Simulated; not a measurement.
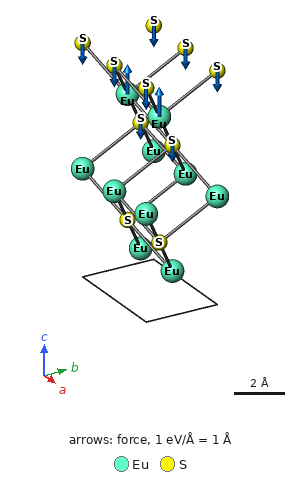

Starting geometry of a slab of composition EuS (cut from the Fm-3m phase) with the computed forces as blue arrows. Style: ball-and-stick. Shown: the 2 × 1 repeat of the cell, outlined in the plane, without the vacuum, slightly off an axis.

The slab is the (1 1 1) face of EuS. 3 atoms are held fixed.

Theory: DFT PBE+U, scalar-relativistic, plane waves, PAW. Settings: plane-wave cutoff 420 eV; k-point mesh 9 × 9 × 1; occupations gaussian; smearing width 0.05 eV; U Eu 6.0 eV; collinear spin; dipole correction; atoms relaxed in a fixed cell; force threshold 0.03 eV/Å; at most 70 steps.

### What follows when this structure is relaxed?

It isn't relaxed: the largest force vector, on an Eu atom, is 1.23 eV/Å. The final displacements follow the starting forces only in part (cosine between the two patterns 0.62). Over 6 geometry steps the energy falls by 0.405 eV per cell of the calculation. The largest force component left free by the constraints goes from 1.2 to 0.0041 eV/Å. The largest move is that of an S atom, 0.61 Å along the normal (−c). Largest moves by element: S 0.61 Å, Eu 0.02 Å. The cell stays as it was. Among the contacts that change: Eu–S 2.993 → 2.696 Å, Eu–S 2.993 → 2.889 Å, Eu–S 2.993 → 3.095 Å. Bond angles that change, for instance: S–Eu–S 90.0° → 103.5°, Eu–S–Eu 90.0° → 103.5°, S–Eu–S 180.0° → 167.1°. The run may lie on a higher electronic state than the lowest, so the end point isn't shown to be the ground-state structure. The run took 7.6 min on 4 threads of Arm Neoverse V2, on a shared host, peak memory 1.7 GiB.
